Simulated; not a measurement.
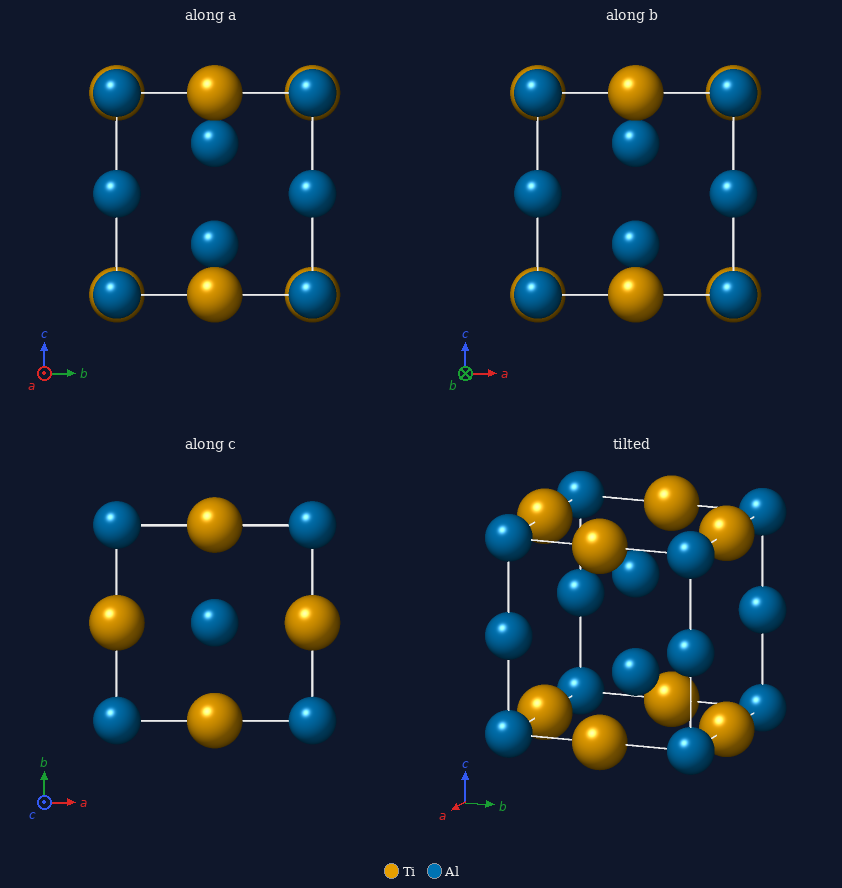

The image is a spheres-only drawing of a crystal, viewed along the a axis, along the b axis, along the c axis and slightly off an axis. Thin lines show the conventional unit cell, with boundary atoms drawn in all their periodic places.

Lattice parameters: a = 4.9558 Å, b = 4.9558 Å, c = 5.1143 Å, α = 90.000°, β = 90.000°, γ = 90.000°.

Give the atomic positions as a CIF with its space group and independent sites.

```cif
data_structure
_symmetry_space_group_name_H-M 'P 4/m m m'
_symmetry_Int_Tables_number 123
_cell_length_a 4.9558
_cell_length_b 4.9558
_cell_length_c 5.1143
_cell_angle_alpha 90.000
_cell_angle_beta 90.000
_cell_angle_gamma 90.000
_cell_volume 125.61
loop_
_atom_site_label
_atom_site_type_symbol
_atom_site_symmetry_multiplicity
_atom_site_Wyckoff_symbol
_atom_site_fract_x
_atom_site_fract_y
_atom_site_fract_z
_atom_site_occupancy
Ti1 Ti 2 f 0.5000 0.0000 0.0000 1
Al1 Al 1 a 0.0000 0.0000 0.0000 1
Al2 Al 2 h 0.5000 0.5000 0.2497 1
Al3 Al 1 b 0.0000 0.0000 0.5000 1
```

The cell started as a random cell made by a generator, so it need not be a real form of the compound. Earlier steps of the study, as a rule a relaxation of our own, may have changed the cell and positions, so they can lie some per cent off the listed ones. It went into a calculation with the program.

The PBE single point behind this (6 atoms in its input) took 16 s of wall time on one thread of Arm Neoverse V1, with a peak memory of 0.43 GiB. Launch command: `dft run input.yaml --threads 1 --pin off --max-ram 2560MiB --backend cpu --events-out ev --progress --plain --runs-dir out`. The host was shared with other jobs. The program was a development build.
